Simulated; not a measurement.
**Run report: Br, geometry relaxation (part 2 of 2)**

The same run, continued: Br (Cmmm, 5 atoms in the cell); DFT PBE, scalar-relativistic, plane waves, PAW, no spin polarisation; cutoff 420 eV, 8×8×6 k-mesh, Gaussian smearing of 0.1 eV. The structure was made by a generator, so it may or may not be a known phase.

Geometry of the input (Å; fractional positions):
```
2.8898  -4.3132  0.0000
2.8898  4.3132  0.0000
0.0000  0.0000  6.5330
Br 0.5000  -0.0000  0.2500
Br 0.0000  0.5000  0.7500
Br 0.0000  0.5000  0.2500
Br 0.5000  -0.0000  0.7500
Br 0.0000  0.0000  0.0000
```

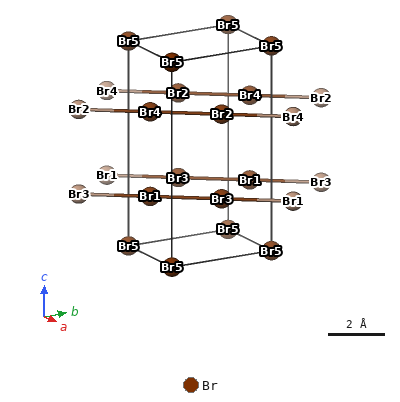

The geometry at step 5 of the log (ball-and-stick view of the cell of the calculation, seen slightly off an axis; neighbours outside the cell are drawn fainter; atoms are numbered from 1 in the order of the input).

Output, continued:
```
Crystal: 5 atoms, lattice volume = 175.655 Å³
Basis set: ecut = 420 eV, 3437 PW (Γ), exchange–correlation on 72×72×90 points (8 copies of the dense FFT grid, shifted against one another)
preconditioner: auto → LDOS  [metal: Δε(μ)=0.014 eV  Ē_g=10.143 eV  σ=0.100 eV  W_gap=0.08  n_scr=22 (ndim 8)  ℏωp=16.6 eV  f_vac=0.095  D(μ)=5.55/eV (n_scr^D=36)  β→1.0]
SCF 10 converged in 8 iterations: F = -13914.280835 eV  dr2 = 3.98e-11
relax step  10: F+E_penalty+E_count = -13914.28083531 eV  Δ(F+E_penalty+E_count) = -6.513e-4 eV  max|allowed force component| = 1.659e-3 eV/Å  Δτ_max = 0.0056 Å  P = -0.003 GPa  Ω = 175.655 Å³  energy of the carried Pulay correction = -6.923e-4 eV  (8 SCF iters, accepted)
Basis set: ecut = 420 eV, 3437 PW (Γ), exchange–correlation on 72×72×108 points (8 copies of the dense FFT grid, shifted against one another)
Initial wavefunctions: pseudopotential atomic-orbital guess (no wavefunctions were taken with the density)
preconditioner: auto → LDOS  [metal: Δε(μ)=0.024 eV  Ē_g=10.140 eV  σ=0.100 eV  W_gap=0.14  n_scr=22 (ndim 8)  ℏωp=16.6 eV  f_vac=0.095  D(μ)=5.54/eV (n_scr^D=36)  β→1.0]
SCF 11 converged in 7 iterations: F = -13914.296763 eV  dr2 = 6.16e-12
relax step  11: F+E_penalty+E_count = -13914.29676345 eV  Δ(F+E_penalty+E_count) = -1.593e-2 eV  max|allowed force component| = 1.914e-3 eV/Å  Δτ_max = 0.0000 Å  P = +0.150 GPa  Ω = 175.655 Å³  stress off target by 4.15e-1 GPa  SCF on the basis re-selected at this cell (its energy is not comparable with the rows above)  (7 SCF iters)
basis re-selected at this cell: Δ(F+E_penalty+E_count) = -1.593e-2 eV, ΔP = +0.153 GPa vs the last step (what re-selecting the basis moved, of the pressure what is left beyond the Pulay correction that the steps carried, after the strain that the cell walked since its last selection, with what the two solves' SCF thresholds leave and, on support functions, any second-order correction that the steps lacked; it is no measure of the basis error at this ecutwfc). The dense FFT grid was sized anew with the basis: this SCF ran on 36×36×54 points, the steps before it on 36×36×45, so part of this shift can come from that change (see relax.cell in the input reference). This SCF's stress stands 4.15e-1 GPa from its target on what of the cell is left free (relax.cell.stress_tol is 5.00e-2 GPa) and its largest allowed force component is 1.91e-3 eV/Å (relax.f_tol is 1.00e-2 eV/Å): not within both, so this SCF does not close the relaxation
Crystal: 5 atoms, lattice volume = 176.498 Å³
Basis set: ecut = 420 eV, 3431 PW (Γ), exchange–correlation on 72×72×108 points (8 copies of the dense FFT grid, shifted against one another)
preconditioner: auto → LDOS  [metal: Δε(μ)=0.007 eV  Ē_g=10.136 eV  σ=0.100 eV  W_gap=0.04  n_scr=22 (ndim 8)  ℏωp=16.5 eV  f_vac=0.093  D(μ)=5.91/eV (n_scr^D=38)  β→1.0]
SCF 12 converged in 5 iterations: F = -13914.301256 eV  dr2 = 9.91e-8
relax step  12: F+E_penalty+E_count = -13914.30125562 eV  Δ(F+E_penalty+E_count) = -4.492e-3 eV  max|allowed force component| = 1.385e-2 eV/Å  Δτ_max = 0.0217 Å  P = +0.006 GPa  Ω = 176.498 Å³  energy of the carried Pulay correction = -5.743e-5 eV  (5 SCF iters, dr2 threshold 4.30e-7 eV, accepted)
Crystal: 5 atoms, lattice volume = 177.505 Å³
Basis set: ecut = 420 eV, 3471 PW (Γ), exchange–correlation on 72×72×108 points (8 copies of the dense FFT grid, shifted against one another)
preconditioner: auto → LDOS  [metal: Δε(μ)=0.003 eV  Ē_g=10.143 eV  σ=0.100 eV  W_gap=0.02  n_scr=22 (ndim 8)  ℏωp=16.5 eV  f_vac=0.095  D(μ)=6.06/eV (n_scr^D=38)  β→1.0]
SCF 13 converged in 6 iterations: F = -13914.301563 eV  dr2 = 5.66e-9
relax step  13: F+E_penalty+E_count = -13914.30156310 eV  Δ(F+E_penalty+E_count) = -3.075e-4 eV  max|allowed force component| = 2.329e-3 eV/Å  Δτ_max = 0.0035 Å  P = -0.020 GPa  Ω = 177.505 Å³  energy of the carried Pulay correction = -1.119e-4 eV  (6 SCF iters, dr2 threshold 2.47e-8 eV, accepted)
Crystal: 5 atoms, lattice volume = 177.127 Å³
Basis set: ecut = 420 eV, 3451 PW (Γ), exchange–correlation on 72×72×108 points (8 copies of the dense FFT grid, shifted against one another)
preconditioner: auto → LDOS  [metal: Δε(μ)=0.006 eV  Ē_g=10.146 eV  σ=0.100 eV  W_gap=0.04  n_scr=22 (ndim 8)  ℏωp=16.5 eV  f_vac=0.093  D(μ)=6.04/eV (n_scr^D=38)  β→1.0]
SCF 14 converged in 7 iterations: F = -13914.301626 eV  dr2 = 1.73e-11
relax step  14: F+E_penalty+E_count = -13914.30162558 eV  Δ(F+E_penalty+E_count) = -6.248e-5 eV  max|allowed force component| = 2.375e-4 eV/Å  Δτ_max = 0.0002 Å  P = -0.003 GPa  Ω = 177.127 Å³  energy of the carried Pulay correction = -9.238e-5 eV  (7 SCF iters, accepted)
iter 1 solved again at ethr=9.12e-7 eV; its pass at ethr=3.10e-3 eV (dr2=3.19e-4 eV) is discarded
SCF iter   1: F=—  HF=-13914.301682 eV  |F-HF|=—  |Δ(HF+E_count)|=         —  Δρ=1.09e-5  dr2=2.99e-8  ethr=9.12e-7  ⟨swp⟩=3.4  Hψ=16783  notcnv=0
eigensolver tolerance schedule: the retry pair's looser diagonalisation over-reported the residual by 10689.39 of it (diagonalisation noise at an unbounded share of the residual, at the tolerance the schedule requests for it); recorded, not acted on — ethr = c·dr2/N_el stays at c = 1.0e-1
preconditioner: auto → LDOS  [metal: Δε(μ)=0.005 eV  Ē_g=10.146 eV  σ=0.100 eV  W_gap=0.03  n_scr=22 (ndim 8)  ℏωp=16.5 eV  f_vac=0.093  D(μ)=6.04/eV (n_scr^D=38)  β→1.0]
SCF iter   2: F=—  HF=-13914.301694 eV  |F-HF|=—  |Δ(HF+E_count)|=   1.14e-5  Δρ=2.63e-6  dr2=8.72e-9  ethr=8.53e-11  ⟨swp⟩=4.0  Hψ=5331  notcnv=0
SCF iter   3: F=—  HF=-13914.301694 eV  |F-HF|=—  |Δ(HF+E_count)|=   1.86e-9  Δρ=5.51e-7  dr2=3.62e-10  ethr=2.49e-11  ⟨swp⟩=2.6  Hψ=3477  notcnv=0
SCF iter   4: F=—  HF=-13914.301694 eV  |F-HF|=—  |Δ(HF+E_count)|=  3.38e-10  Δρ=1.82e-7  dr2=1.45e-10  ethr=1.00e-12  ⟨swp⟩=9.8  Hψ=12938  notcnv=0
SCF iter   5: F=-13914.301694 eV  HF=-13914.301694 eV  |F-HF|=1.64e-11  |Δ(HF+E_count)|=    0.00e0  Δρ=6.69e-8  dr2=1.56e-11  ethr=1.00e-12  ⟨swp⟩=5.5  Hψ=9658  notcnv=0
SCF 15 converged in 5 iterations: F = -13914.301694 eV  dr2 = 1.56e-11
relax step  15: F+E_penalty+E_count = -13914.30169354 eV  Δ(F+E_penalty+E_count) = -6.796e-5 eV  max|allowed force component| = 2.526e-4 eV/Å  Δτ_max = 0.0000 Å  P = -0.004 GPa  Ω = 177.127 Å³  stress off target by 6.87e-3 GPa  SCF on the basis re-selected at this cell (its energy is not comparable with the rows above)  (5 SCF iters)
basis re-selected at this cell: Δ(F+E_penalty+E_count) = -6.796e-5 eV, ΔP = -0.001 GPa vs the last step (what re-selecting the basis moved, of the pressure what is left beyond the Pulay correction that the steps carried, after the strain that the cell walked since its last selection, with what the two solves' SCF thresholds leave and, on support functions, any second-order correction that the steps lacked; it is no measure of the basis error at this ecutwfc). This SCF's stress stands 6.87e-3 GPa from its target on what of the cell is left free (relax.cell.stress_tol is 5.00e-2 GPa) and its largest allowed force component is 2.53e-4 eV/Å (relax.f_tol is 1.00e-2 eV/Å): within both
SCF converged after 5 iterations
Free energy (F): -13914.301694 eV
Harris-Foulkes:  -13914.301694 eV  (|F-HF|=1.64e-11)
Internal energy: -13914.271495 eV  (E = F + TS)
E sigma→0 (E₀):  -13914.286594 eV
Entropy (-TS):   -0.030199 eV (-6.040 meV/atom)
Fermi energy:    1.241495 eV
--- Per-component energies (eV) ---
  E_band       = -147.164942
  E_kinetic    = 655.049387
  E_local      = -1253.287407  (includes V_loc(G=0)·N_el)
  E_nonlocal   = 350.852705
  E_hartree    = 332.388355
  E_xc         = -1311.789393
  E_vxc        = -504.477572  (∫ρ·V_xc dr)
  E_paw        = -11235.163900  (= ΣΔE_a)
  E_vpaw       = -60.078756  (= ΣTr[D̂ρ^β])
  E_aug_tail   = 0.000000  (compensation charges beyond the density's cutoff)
  E_ewald      = -1452.321241
  E_smearing   = -0.030199  (= −TS)
  E_closure    = -0.000000  (closes the sum)
  Σ components = -13914.301694   (vs F -13914.301694, Δ=0.00e0)
--- Forces (eV/Å), atoms counted from 1 ---
  atom   1  Br     0.00000000     0.00000000     0.00025262
  atom   2  Br    -0.00000000     0.00000000    -0.00025262
  atom   3  Br     0.00000000    -0.00000000     0.00025262
  atom   4  Br     0.00000000    -0.00000000    -0.00025262
  atom   5  Br     0.00000000    -0.00000000     0.00000000
  max |Σ_I F_I| component: 9.86e-32 eV/Å
--- Stress (GPa, compression-positive) ---
       -0.006868       0.000000      -0.000000
        0.000000       0.001115       0.000000
       -0.000000       0.000000      -0.005279
  P = ⅓ Tr σ = -0.0037 GPa (-0.037 kbar)
--- Band table (eV; the first three rows and the last of 84) ---
  k-point 0: bands = ["-14.3891", "-13.9237", "-11.9438", "-11.7701", "-11.5208", "-4.4162", "-3.9837", "-2.6369", "-1.1914", "-0.9742", "-0.6180", "-0.4916", "-0.2511", "0.5727", "0.6783", "1.0259", "1.1106", "1.5846", "4.2367", "4.4898", "6.7537", "7.6562", "8.5074"]
  k-point 1: bands = ["-14.3824", "-13.9335", "-11.9428", "-11.7654", "-11.5220", "-4.4102", "-3.9915", "-2.6803", "-1.1663", "-0.8591", "-0.6622", "-0.4725", "-0.2191", "0.4643", "0.7071", "0.9953", "1.1077", "1.5498", "4.2359", "4.4906", "6.8869", "7.7468", "8.4737"]
  k-point 2: bands = ["-14.3683", "-13.9540", "-11.9408", "-11.7561", "-11.5245", "-4.3975", "-4.0080", "-2.7581", "-1.1006", "-0.7632", "-0.5982", "-0.4326", "-0.1294", "0.2704", "0.7291", "0.7620", "1.2230", "1.4789", "4.2344", "4.4921", "7.2048", "7.9468", "8.2861"]
  k-point 83: bands = ["-14.2823", "-13.8596", "-12.0029", "-11.7884", "-11.5868", "-4.5188", "-4.0592", "-2.4944", "-2.3509", "-1.4748", "-1.2327", "-0.5179", "0.0577", "0.7581", "0.8966", "1.2368", "1.3104", "1.9751", "4.2739", "4.5226", "8.3571", "8.4537", "8.8944"]
--- Relaxed structure (13 steps of the walk, 12 accepted, 2 SCFs on fresh bases) ---
  F+E_penalty+E_count = -13914.30169354 eV   max|allowed force component| = 2.526e-4 eV/Å   (the final SCF, on the basis selected at the relaxed cell)
  cell:  # Å, volume = 177.1274 Å³
    - [2.66006884547874, -4.139078668638527, 3.9615959680055745e-32]
    - [2.66006884547874, 4.139078668638527, 2.8055274067843965e-32]
    - [7.580231812821475e-32, -8.755272384902558e-33, 8.043762038324633]
  atoms:
    - { symbol: Br, position: [0.5, -4.0585311432507696e-33, 0.30768471160895133] }
    - { symbol: Br, position: [-1.0596455048088996e-32, 0.5, 0.6923152883910483] }
    - { symbol: Br, position: [-4.70936763959904e-33, 0.5, 0.30768471160895133] }
    - { symbol: Br, position: [0.5, -9.132020711041282e-33, 0.6923152883910483] }
    - { symbol: Br, position: [6.117074179137115e-35, 1.8396466539698443e-34, 9.459599707077333e-20] }
```

Trajectory as extended XYZ (Å, eV, eV/Å), 15 frames, from step=1 to step=15:
```
5
Lattice="2.8898 -4.3132 0.0000 2.8898 4.3132 0.0000 0.0000 0.0000 6.5330" Properties=species:S:1:pos:R:3:forces:R:3 step=1 energy=-13913.37487 pressure_GPa=1.67
Br    1.4449   -2.1566    1.6332    0.0000   0.0000   0.3718
Br    1.4449    2.1566    4.8997    0.0000   0.0000  -0.3718
Br    1.4449    2.1566    1.6332    0.0000   0.0000   0.3718
Br    1.4449   -2.1566    4.8997    0.0000   0.0000  -0.3718
Br    0.0000    0.0000    0.0000    0.0000   0.0000   0.0000
5
Lattice="2.8010 -4.5195 0.0000 2.8010 4.5195 0.0000 0.0000 0.0000 6.7874" Properties=species:S:1:pos:R:3:forces:R:3 step=2 energy=-13913.82699 pressure_GPa=0.40
Br    1.4005   -2.2597    1.7628    0.0000   0.0000   0.2274
Br    1.4005    2.2597    5.0246    0.0000   0.0000  -0.2274
Br    1.4005    2.2597    1.7628    0.0000   0.0000   0.2274
Br    1.4005   -2.2597    5.0246    0.0000   0.0000  -0.2274
Br    0.0000    0.0000    0.0000    0.0000   0.0000   0.0000
5
Lattice="2.6588 -4.6169 0.0000 2.6588 4.6169 0.0000 0.0000 0.0000 6.9753" Properties=species:S:1:pos:R:3:forces:R:3 step=3 energy=-13914.07434 pressure_GPa=1.57
Br    1.3294   -2.3084    1.8725    0.0000   0.0000   0.1776
Br    1.3294    2.3084    5.1029    0.0000   0.0000  -0.1776
Br    1.3294    2.3084    1.8725    0.0000   0.0000   0.1776
Br    1.3294   -2.3084    5.1029    0.0000   0.0000  -0.1776
Br    0.0000    0.0000    0.0000    0.0000   0.0000   0.0000
5
Lattice="2.6440 -4.6836 0.0000 2.6440 4.6836 0.0000 0.0000 0.0000 7.2215" Properties=species:S:1:pos:R:3:forces:R:3 step=4 energy=-13914.19105 pressure_GPa=0.86
Br    1.3220   -2.3418    2.0369    0.0000   0.0000   0.0717
Br    1.3220    2.3418    5.1846    0.0000   0.0000  -0.0717
Br    1.3220    2.3418    2.0369    0.0000   0.0000   0.0717
Br    1.3220   -2.3418    5.1846    0.0000   0.0000  -0.0717
Br    0.0000    0.0000    0.0000    0.0000   0.0000   0.0000
5
Lattice="2.6576 -4.6912 0.0000 2.6576 4.6912 0.0000 0.0000 0.0000 7.5187" Properties=species:S:1:pos:R:3:forces:R:3 step=5 energy=-13914.24371 pressure_GPa=-0.01
Br    1.3288   -2.3456    2.2063    0.0000   0.0000   0.0114
Br    1.3288    2.3456    5.3124    0.0000   0.0000  -0.0114
Br    1.3288    2.3456    2.2063    0.0000   0.0000   0.0114
Br    1.3288   -2.3456    5.3124    0.0000   0.0000  -0.0114
Br    0.0000    0.0000    0.0000    0.0000   0.0000   0.0000
5
Lattice="2.6504 -4.6351 0.0000 2.6504 4.6351 0.0000 0.0000 0.0000 7.6768" Properties=species:S:1:pos:R:3:forces:R:3 step=6 energy=-13914.25291 pressure_GPa=-0.04
Br    1.3252   -2.3175    2.3058    0.0000   0.0000  -0.0431
Br    1.3252    2.3175    5.3710    0.0000   0.0000   0.0431
Br    1.3252    2.3175    2.3058    0.0000   0.0000  -0.0431
Br    1.3252   -2.3175    5.3710    0.0000   0.0000   0.0431
Br    0.0000    0.0000    0.0000    0.0000   0.0000   0.0000
5
Lattice="2.6547 -4.4194 0.0000 2.6547 4.4194 0.0000 0.0000 0.0000 7.8273" Properties=species:S:1:pos:R:3:forces:R:3 step=7 energy=-13914.27146 pressure_GPa=-0.14
Br    1.3273   -2.2097    2.3682    0.0000   0.0000  -0.0039
Br    1.3273    2.2097    5.4591    0.0000   0.0000   0.0039
Br    1.3273    2.2097    2.3682    0.0000   0.0000  -0.0039
Br    1.3273   -2.2097    5.4591    0.0000   0.0000   0.0039
Br    0.0000    0.0000    0.0000    0.0000   0.0000   0.0000
5
Lattice="2.6630 -4.2041 0.0000 2.6630 4.2041 0.0000 0.0000 0.0000 7.8433" Properties=species:S:1:pos:R:3:forces:R:3 step=8 energy=-13914.28018 pressure_GPa=0.10
Br    1.3315   -2.1020    2.3978    0.0000   0.0000  -0.0241
Br    1.3315    2.1020    5.4455    0.0000   0.0000   0.0241
Br    1.3315    2.1020    2.3978    0.0000   0.0000  -0.0241
Br    1.3315   -2.1020    5.4455    0.0000   0.0000   0.0241
Br    0.0000    0.0000    0.0000    0.0000   0.0000   0.0000
5
Lattice="2.6817 -4.1806 0.0000 2.6817 4.1806 0.0000 0.0000 0.0000 7.8817" Properties=species:S:1:pos:R:3:forces:R:3 step=9 energy=-13914.27835 pressure_GPa=-0.31 accepted=F
Br    1.3409   -2.0903    2.4002    0.0000   0.0000   0.0156
Br    1.3409    2.0903    5.4816    0.0000   0.0000  -0.0156
Br    1.3409    2.0903    2.4002    0.0000   0.0000   0.0156
Br    1.3409   -2.0903    5.4816    0.0000   0.0000  -0.0156
Br    0.0000    0.0000    0.0000    0.0000   0.0000   0.0000
5
Lattice="2.6668 -4.1923 0.0000 2.6668 4.1923 0.0000 0.0000 0.0000 7.8557" Properties=species:S:1:pos:R:3:forces:R:3 step=10 energy=-13914.28083 pressure_GPa=-0.00
Br    1.3334   -2.0961    2.3949    0.0000   0.0000  -0.0017
Br    1.3334    2.0961    5.4608    0.0000   0.0000   0.0017
Br    1.3334    2.0961    2.3949    0.0000   0.0000  -0.0017
Br    1.3334   -2.0961    5.4608    0.0000   0.0000   0.0017
Br    0.0000    0.0000    0.0000    0.0000   0.0000   0.0000
5
Lattice="2.6668 -4.1923 0.0000 2.6668 4.1923 0.0000 0.0000 0.0000 7.8557" Properties=species:S:1:pos:R:3:forces:R:3 step=11 energy=-13914.29676 pressure_GPa=0.15
Br    1.3334   -2.0961    2.3949    0.0000   0.0000  -0.0019
Br    1.3334    2.0961    5.4608    0.0000   0.0000   0.0019
Br    1.3334    2.0961    2.3949    0.0000   0.0000  -0.0019
Br    1.3334   -2.0961    5.4608    0.0000   0.0000   0.0019
Br    0.0000    0.0000    0.0000    0.0000   0.0000   0.0000
5
Lattice="2.6647 -4.1329 0.0000 2.6647 4.1329 0.0000 0.0000 0.0000 8.0133" Properties=species:S:1:pos:R:3:forces:R:3 step=12 energy=-13914.30126 pressure_GPa=0.01
Br    1.3323   -2.0664    2.4696    0.0000   0.0000  -0.0138
Br    1.3323    2.0664    5.5437    0.0000   0.0000   0.0138
Br    1.3323    2.0664    2.4696    0.0000   0.0000  -0.0138
Br    1.3323   -2.0664    5.5437    0.0000   0.0000   0.0138
Br    0.0000    0.0000    0.0000    0.0000   0.0000   0.0000
5
Lattice="2.6611 -4.1511 0.0000 2.6611 4.1511 0.0000 0.0000 0.0000 8.0345" Properties=species:S:1:pos:R:3:forces:R:3 step=13 energy=-13914.30156 pressure_GPa=-0.02
Br    1.3305   -2.0756    2.4718    0.0000   0.0000  -0.0023
Br    1.3305    2.0756    5.5626    0.0000   0.0000   0.0023
Br    1.3305    2.0756    2.4718    0.0000   0.0000  -0.0023
Br    1.3305   -2.0756    5.5626    0.0000   0.0000   0.0023
Br    0.0000    0.0000    0.0000    0.0000   0.0000   0.0000
5
Lattice="2.6601 -4.1391 0.0000 2.6601 4.1391 0.0000 0.0000 0.0000 8.0438" Properties=species:S:1:pos:R:3:forces:R:3 step=14 energy=-13914.30163 pressure_GPa=-0.00
Br    1.3300   -2.0695    2.4749    0.0000   0.0000   0.0002
Br    1.3300    2.0695    5.5688    0.0000   0.0000  -0.0002
Br    1.3300    2.0695    2.4749    0.0000   0.0000   0.0002
Br    1.3300   -2.0695    5.5688    0.0000   0.0000  -0.0002
Br    0.0000    0.0000    0.0000    0.0000   0.0000   0.0000
5
Lattice="2.6601 -4.1391 0.0000 2.6601 4.1391 0.0000 0.0000 0.0000 8.0438" Properties=species:S:1:pos:R:3:forces:R:3 step=15 energy=-13914.30169 pressure_GPa=-0.00
Br    1.3300   -2.0695    2.4749    0.0000   0.0000   0.0003
Br    1.3300    2.0695    5.5688    0.0000   0.0000  -0.0003
Br    1.3300    2.0695    2.4749    0.0000   0.0000   0.0003
Br    1.3300   -2.0695    5.5688    0.0000   0.0000  -0.0003
Br    0.0000    0.0000    0.0000    0.0000   0.0000   0.0000
```

Summary:

| quantity | value |
| --- | --- |
| outcome | converged |
| space group (tolerance 0.01 Å) | Cmmm (65) |
| electrons treated | 35 |
| free energy | −13914.3017 eV |
| Fermi energy | 1.241 eV |
| gap on the k-point mesh | none (metallic) |
| pressure | 0.00 GPa |
| final volume | 177.13 Å³ |
| largest force (length of the vector) at the end | under 0.001 eV/Å |
| final cell | a = 4.920 Å, b = 4.920 Å, c = 8.044 Å, α = 90.00°, β = 90.00°, γ = 114.54° |
| hardware | 1 thread of Intel Xeon @ 2.50GHz (Skylake/Cascade Lake), 189 GiB of memory available, shared host |
| wall time | 11 min |
| peak memory | 0.59 GiB |

The cell holds an odd number of electrons but the run has no spin polarisation.
